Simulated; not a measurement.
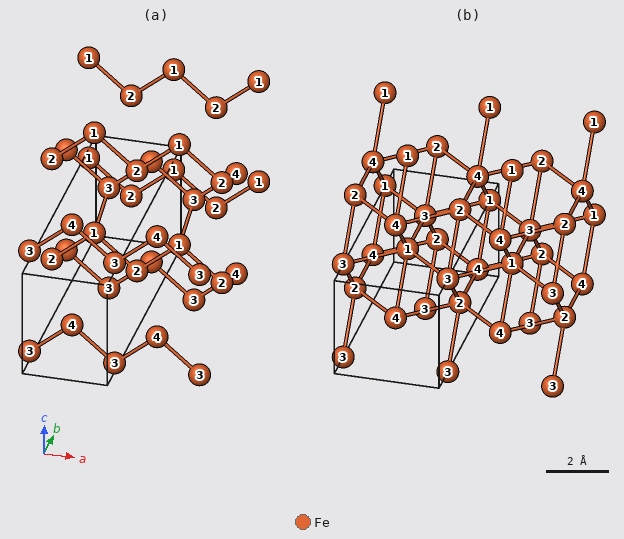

The structure of crystalline Fe (built on the black phosphorus_64 type) (coarse preliminary run) before (left) and after (right) a relaxation, at one scale.

The picture is a ball-and-stick view of the conventional cell (2 times the calculation's cell), repeated 2 × 1 × 2 with one cell outlined, seen from a free direction. Lengths and directions refer to the drawn axes.

Case: black phosphorus type (Cmce, No. 64).

Computed with DFT PBE, scalar-relativistic, plane waves, PAW. Settings: plane-wave cutoff 420 eV; k-point mesh 6 × 6 × 4; occupations gaussian; smearing width 0.1 eV; no spin polarisation; cell and atoms relaxed; force threshold 0.04 eV/Å; at most 70 steps.

Question: What changed between the two?

Answer: After 17 accepted moves (21 points after the start) the energy has fallen by 1402 meV per atom. Largest force component: 5.5 eV/Å at the start, 0.0012 eV/Å at the end. The pressure goes from 50.08 to 0.08 GPa. The line search rejected the trial steps at points 4, 10 of the run, counted from 0. The SCF was repeated twice at an unchanged geometry on a basis and grid sized afresh for the cell, which shifted the energy by 22.4 meV per atom at most. The largest moves relative to the cell, 0.49 Å, are those of Fe1, Fe2, Fe3 and Fe4. Fe2 goes along [0 −1 −2]. Cell: a 2.860 → 3.522 Å (+23.1 %), b 9.072 → 7.338 Å (−19.1 %), c 3.784 → 3.509 Å (−7.3 %). Volume −7.6 %. Some distances before and after: Fe1–Fe4 3.344 → 2.301 Å, Fe1–Fe3 3.180 → 2.306 Å, Fe1–Fe2 1.874 → 2.486 Å, Fe1–Fe2 (another image) 2.944 → 2.486 Å. New near contacts form: Fe1–Fe3 (3.18 → 2.31 Å), Fe1–Fe4 (3.34 → 2.30 Å), Fe2–Fe3 (3.34 → 2.30 Å), Fe2–Fe4 (3.18 → 2.31 Å). Near contacts open: Fe1–Fe2 (1.87 → 2.49 Å), Fe3–Fe4 (1.87 → 2.49 Å). The space group (tolerance 0.01 Å) goes from Cmce (No. 64) to Fmmm (No. 69). The run took roughly 50 core-seconds on a shared host.

Limits of the set-up: the k-point mesh may be coarse for a cell with partly filled bands.
